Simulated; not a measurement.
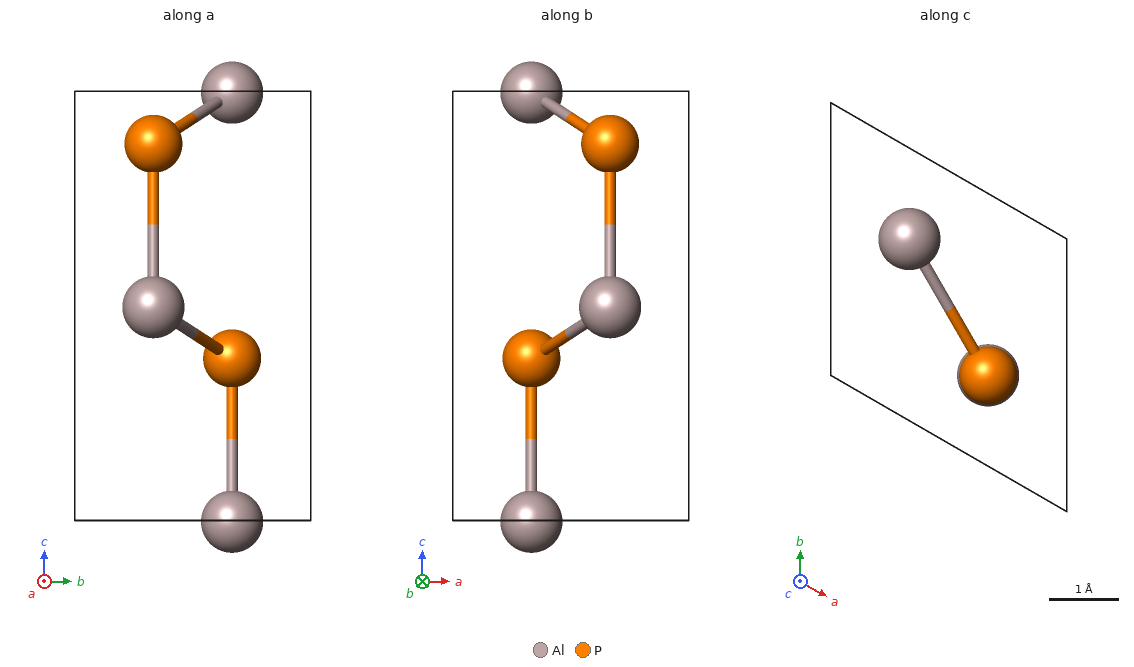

Crystal structure, ball-and-stick style, seen along the a axis, along the b axis and along the c axis. Atoms at the boundary of the conventional unit cell (the box) are drawn once for each face, edge or corner they touch.

Lattice parameters: a = 3.983 Å, b = 3.983 Å, c = 6.268 Å, α = 90.00°, β = 90.00°, γ = 120.00°. Put a along x and b in the xy plane.

> Transcribe the picture into a POSCAR file, with free fractional coordinates to two decimals.

```
Al P
1.0
     3.983    0.000    0.000
    -1.991    3.449    0.000
     0.000    0.000    6.268
Al P
2 2
Direct
  0.3333 0.6667 0.00
  0.6667 0.3333 0.50
  0.3333 0.6667 0.38
  0.6667 0.3333 0.88
```

Origin of the cell: a structure type filled with these elements by a generator (whether the compound takes this form wasn't checked). The cell was then strained or its atoms displaced on purpose. It was the input of a calculation with the program.

Timing: a run of the HSE06 single point behind this (4 atoms in its input) took 81 s of wall time on 4 threads of Arm Neoverse N1, with a peak memory of 1.7 GiB. The host was shared, so the time is rough. The program was a development build.
